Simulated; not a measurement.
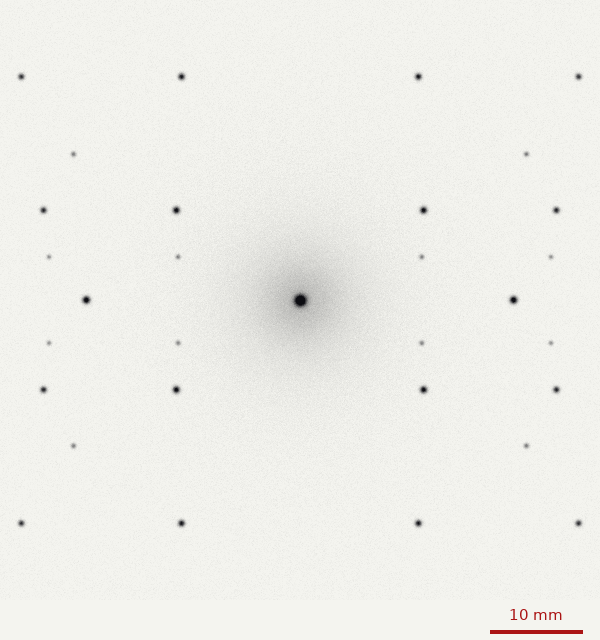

Simulated X-ray rotation photograph: Cu Kα radiation (λ = 1.5418 Å), cylindrical film of radius 28.65 mm unrolled, rotation axis vertical and normal to the beam, kinematic intensities without Lorentz or polarisation factors, the film spanning ±63° about the beam; spots down to d = 1.37 Å.

Q: What lattice repeat along the rotation axis do the layer lines give?

A: The first layer line lies 4.7 mm from the equator, so tan ν = 0.165, sin ν = 0.163 and the period is λ/sin ν = 9.48 Å. Further lines follow at 9.8, 16.0, 24.5 mm.

The crystal is ScAs, space group Fm-3m (No. 225), a = 5.48 Å. Structure: the input geometry of an electronic-structure calculation (not necessarily at equilibrium).

Q: About which axis was it rotated?

A: About [111] (or an equivalent direction), whose length in the conventional cell is 9.484 Å.

The r2SCAN single point behind this (2 atoms in its input) needed 19 s on 2 threads (processor not recorded). The program was a development build.
